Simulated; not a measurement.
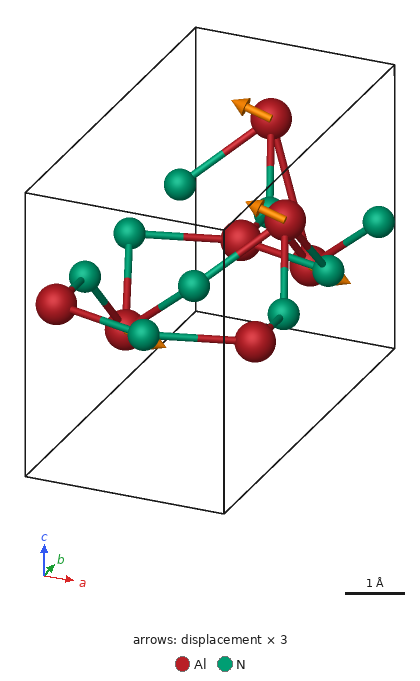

This is a relaxation of crystalline AlN (a generated structure, set up in C2). The starting structure is drawn; orange arrows show the displacements (the part carried along by the change of the cell is left out), 3 times their true length.

A ball-and-stick model of the conventional cell (2 times the calculation's cell), seen slightly off an axis. Lengths and directions refer to the drawn axes.

All numbers below come from an electronic-structure code, DFT PBE, scalar-relativistic, plane waves, PAW.

Input file:
```yaml
crystal:
  lattice:
    - [1.765672931, -5.4646795453, 0.0]
    - [1.765672931, 5.4646795453, 0.0]
    - [-0.5702336281, 0.0, 4.9794231926]
  atoms:
    - { symbol: Al, position: [0.6244297359, 0.5717974599, 0.2539788329] }
    - { symbol: Al, position: [0.4282025401, 0.3755702641, 0.7460211671] }
    - { symbol: Al, position: [0.8169031409, 0.1830968591, 0.5] }
    - { symbol: "N", position: [0.6496309918, 0.3503690082, 0.5] }
    - { symbol: "N", position: [0.0927809511, 0.9072190489, 0.5] }
    - { symbol: "N", position: [0.3880526402, 0.6119473598, 0.5] }
basis:
  ecutwfc: 420
kpoints:
  mp_grid: { grid: [12, 12, 8] }
hamiltonian:
  xc: pbe
scf:
  occupations: { method: gaussian, width: 0.1 }
output:
  forces: true
  stress: true
  eigenvalues: true
relax:
  adjacent_minimum: "off"
  f_tol: 0.01
  max_steps: 80
  cell: { stress_tol: 0.05 }
```

Run as
```bash
dft run input.yaml --threads 1 --pin off --max-ram 2560MiB --backend cpu --events-out ev --progress --plain --runs-dir out
```

Atoms of which element are displaced furthest, and by how much?

Answer. Aluminium: up to 0.26 Å, against 0.02 Å for nitrogen.

Describe the change and its energy.

Answer. The largest moves relative to the cell, 0.26 Å, are those of Al1 and Al2. Al2 goes roughly along [−3 0 1]. By element the largest moves are Al 0.26 Å, N 0.02 Å. The drawn cell changes as follows: a 3.531 → 3.422 Å (−3.1 %), b 10.929 → 11.031 Å (+0.9 %), c 5.012 → 4.814 Å (−4.0 %), β 96.5° → 85.2°; the volume changes by −5.8 %. Some distances before and after: Al1–Al2 2.561 → 2.638 Å, Al1–Al2 (another image) 2.636 → 2.707 Å, Al1–N4 1.885 → 1.929 Å, Al3–N6 1.929 → 1.896 Å. Among the angles between lasting bonds that change: Al2–Al1–Al2 149.3° → 128.4°, Al2–Al1–N5 137.5° → 153.4°, Al2–Al1–N4 126.9° → 115.9°. The space group stays C2 (No. 5). After 13 accepted moves (18 points after the start) the energy has fallen by 38.4 meV per cell of the calculation. Largest force component: 0.22 eV/Å at the start, 0.0051 eV/Å at the end. Pressure: 0.01 GPa at the start and 0.00 GPa at the end. The line search rejected the trial steps at points 4, 9 of the run, counted from 0. At 3 points the geometry stayed and the basis and grid were re-selected for the new cell (energy shift of 5.1 meV per cell of the calculation at most each time).

The PBE cell relaxation behind this (6 atoms in its input) took 19 min (wall time) on one thread of Arm Neoverse V1, with a peak memory of 0.79 GiB. The host was shared, so the time is rough. The program was a development build.
